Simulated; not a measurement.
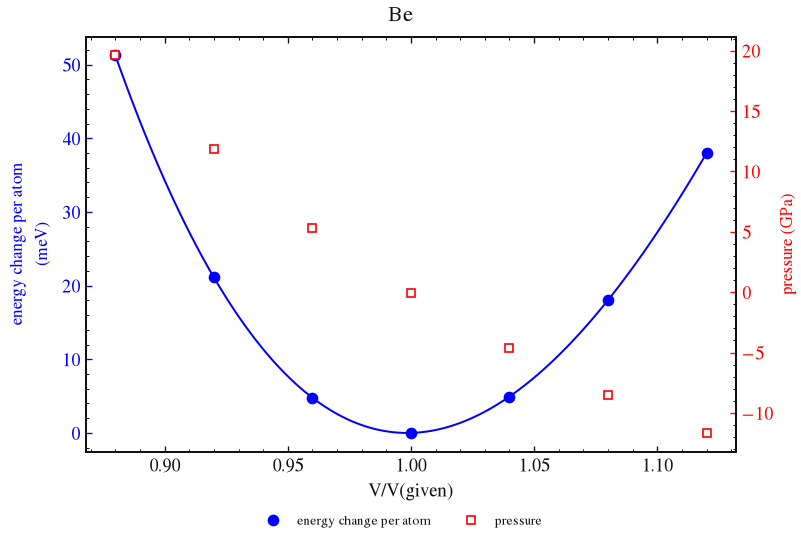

Plotted: energy change per atom and pressure against V/V(given) for Be, space group Im-3m (No. 229).

The given structure:
```
CELL_PARAMETERS angstrom
-1.24689 1.24689 1.24689
1.24689 -1.24689 1.24689
1.24689 1.24689 -1.24689
ATOMIC_POSITIONS crystal
Be 0.00000 0.00000 0.00000
```

Method: plane-wave DFT, scalar-relativistic PAW made under PBE with cores redone for the functional, no dispersion; the given relaxed cell is scaled uniformly, energy at zero smearing counts from the unscaled cell, pressure at the given Fermi-Dirac smearing is positive in compression. Level: PBEsol, no spin polarisation.

- wave cutoff: 420 eV
- smearing width: 0.1 eV
- k mesh: 20×20×20

V(given) is 7.75 Å³/atom.

Question: Give the fitted equation-of-state parameters.

Answer: A third-order Birch–Murnaghan fit gives V0 = 7.74 Å³/atom, B0 = 126 GPa and B′ = 3.4.

Question: How does the pressure vary with V/V(given)?

Answer: It falls from 19.60 GPa at V/V(given) 0.88 to −11.66 GPa at 1.12, and changes sign near 1.00.

The computed values:

```tsv
V/V(given)	energy change per atom (meV)	pressure (GPa)
0.88	51.24	19.60
0.92	21.11	11.84
0.96	4.78	5.34
1.00	0.00	-0.10
1.04	4.94	-4.66
1.08	18.04	-8.48
1.12	37.97	-11.66
```

Cost: 7 timed runs behind this (PBEsol equation of state) took 0.62 to 0.93 s of wall time each (median 0.82 s), on 2 threads of Intel Xeon Platinum 8559C (Emerald Rapids). Launch command: `dft run input.yaml --threads 2 --pin off --max-ram 5120MiB --backend cpu --events-out ev --progress --plain --runs-dir out`. The hosts were shared, so the times are rough. The program was a development build.
